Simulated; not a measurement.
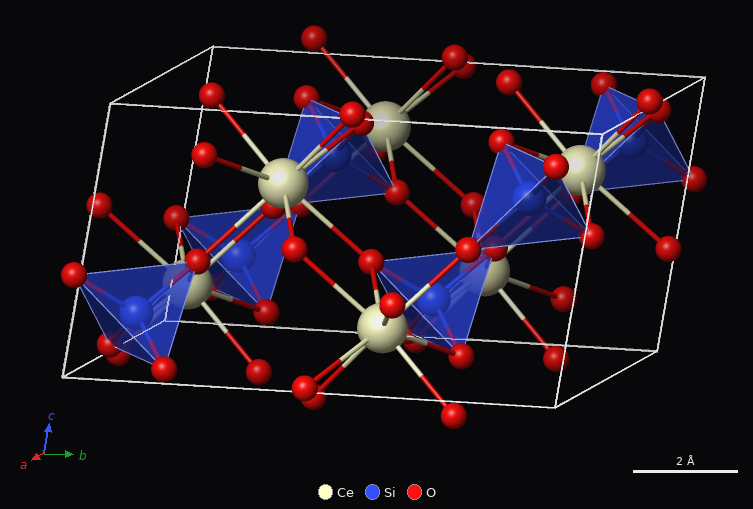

Shown here is a polyhedral view of the crystal, taken slightly off an axis. The parallelepiped is the conventional unit cell. Some atoms of the next cells are drawn as well.

Unit-cell dimensions: a = 6.20 Å, b = 9.99 Å, c = 5.64 Å, α = 90.00°, β = 120.84°, γ = 90.00°.

The composition is CeSiO4.

Q: Lattice type?

A: Base-centred monoclinic.

Q: Describe the environment of the Ce atoms.

A: Eight O at about 2.3 to 2.4 Å.

Q: Which coordination polyhedra are shown, and how do they join?

A: The polyhedra are SiO4 tetrahedra; they share no atoms with one another.

Its origin is a structure as deposited in the Crystallography Open Database. The cell was then strained or its atoms displaced on purpose. It went into a calculation with the program.

At this level of theory the cell isn't at rest (compressed, at 7 GPa and force components up to 0.7 eV/Å), so its distances can differ from those at equilibrium, the more so the softer the solid.

Time and hardware: the run behind this (12 atoms in its input) took 37 s of wall time on one thread of Arm Neoverse V2. Command: `dft run input.yaml --threads 1 --pin off --max-ram 2560MiB --backend cpu --events-out ev --progress --plain --runs-dir out`. The host was shared, so the time is rough. The program was a development build.
